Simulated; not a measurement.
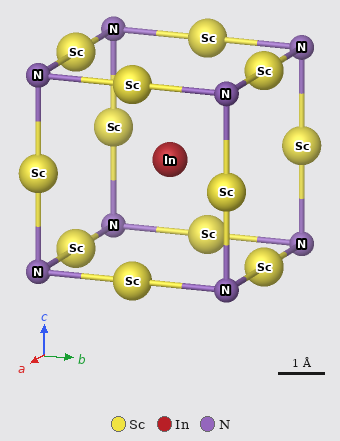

Normal modes of a crystal of Sc3InN (a generated structure), space group Pm-3m (No. 221), at the zone centre. The picture is a ball-and-stick view of the cell of the calculation, seen slightly off an axis.

Level of theory: DFT PBE, scalar-relativistic, plane waves, PAW.

Input
```yaml
crystal:
  lattice:
    - [4.472400597, 0.0, 0.0]
    - [0.0, 4.472400597, 0.0]
    - [0.0, 0.0, 4.472400597]
  atoms:
    - { symbol: Sc, position: [0.5, 0.0, 0.0] }
    - { symbol: Sc, position: [0.0, 0.5, 0.0] }
    - { symbol: Sc, position: [0.0, 0.0, 0.5] }
    - { symbol: In, position: [0.5, 0.5, 0.5] }
    - { symbol: "N", position: [0.0, 0.0, 0.0] }
basis:
  ecutwfc: 420
kpoints:
  mp_grid: { grid: [8, 8, 8] }
hamiltonian:
  xc: pbe
scf:
  occupations: { method: fermi_dirac, width: 0.15 }
output:
  eigenvalues: true
phonons:
  method: dfpt
  eigenvectors: true
  qmesh: [2, 2, 2]
  temperatures: { t_max: 1000, t_step: 100 }
  qpath:
    path:
      - [[0.0, 0.0, 0.0], [0.0, 0.5, 0.0], [0.5, 0.5, 0.0], [0.0, 0.0, 0.0], [0.5, 0.5, 0.5], [0.0, 0.5, 0.0]]
      - [[0.5, 0.5, 0.5], [0.5, 0.5, 0.0]]
    npoints: 8
```

Launched with:
```bash
dft run input.yaml --threads 1 --pin off --max-ram 2560MiB --backend cpu --events-out ev --progress --plain --runs-dir out
```

The frequencies depend somewhat on the k-mesh and the smearing.

Question: List the optical modes.

Answer: The calculation's cell holds 5 atoms, so there are 12 optical modes, in 4 levels. The optical modes span 3T₁u + T₂u. No level is unstable.

| level | symmetry | frequency (cm⁻¹) | activity |
| --- | --- | --- | --- |
| 1 | T₁u | 148 | infrared-active |
| 2 | T₂u | 219 | silent |
| 3 | T₁u | 278 | infrared-active |
| 4 | T₁u | 450 | infrared-active |

In this calculation the crystal has no gap, so free carriers would screen its infrared response.

The displacement patterns (one member of each degenerate set):

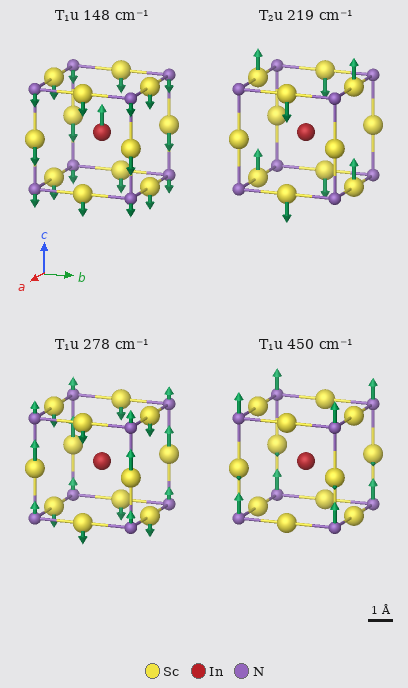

Timing: the PBE phonon run behind this needed 4.4 min (wall time) on one thread of AMD EPYC 9R45 (Zen 5), with a peak memory of 1.3 GiB. The host was shared, so the time is rough. The program was a development build.
